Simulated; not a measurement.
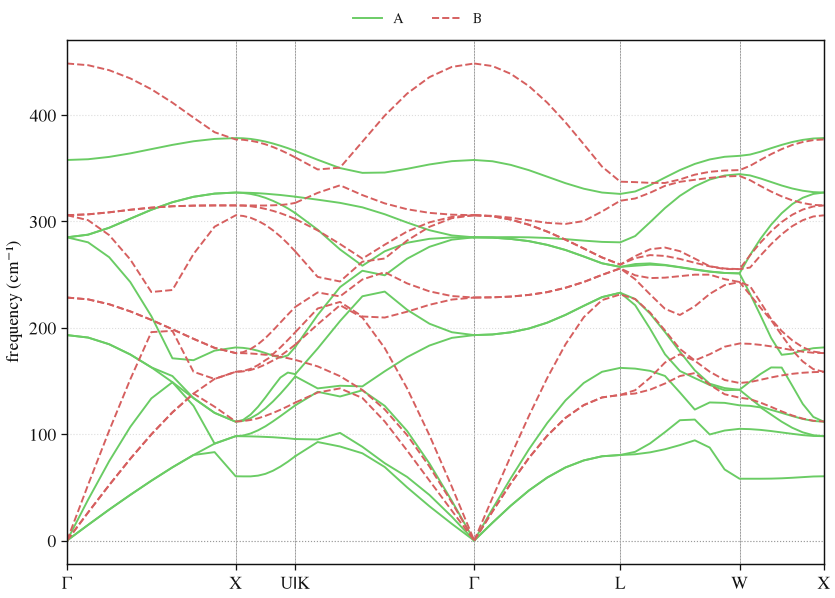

The figure compares two calculations of the phonon dispersion along Γ–X–U|K–Γ–L–W–X. The first is for CaF₂, space group Fm-3m (No. 225) (cell built by us, not taken from a database).

Cell as given: a = 3.897 Å, b = 3.897 Å, c = 3.897 Å, α = 60.00°, β = 60.00°, γ = 60.00°; 3 atoms.

How it was computed, with an electronic-structure code: harmonic phonon frequencies at points of high symmetry, interpolated from the force constants of a q mesh with the long-range term in polar insulators, imaginary frequencies are negative; plane waves with PAW datasets, Γ-centred k mesh. Level: PBE, no spin polarisation.

wave cutoff 420 eV; k mesh 8×8×8; occupations fixed; pressure 0 GPa; phonon method linear response; q mesh 2×2×2.

In the second, Ca is replaced by Cd on all its sites, which gives CdF₂ in the same structure (cell of 13.72 Å³/atom against 13.95).

Which of A and B is the second calculation, and what did the change do?

A. The highest frequency on the path falls from 448.4 to 378.3 cm⁻¹ (−16 %) and the lowest frequency at U falls from 129.7 to 79.3 cm⁻¹ (−39 %).

For both, limits of the calculation: phonon interpolation lacks quadrupole term.

Cost: of two timed runs behind this (PBE phonon), the shorter needed 80 s of wall time and the longer 82 s, on one thread of Intel Xeon Platinum 8259CL (Skylake/Cascade Lake) or Intel Xeon Platinum 8375C (Ice Lake). The hosts were shared with other jobs. The program was a development build.
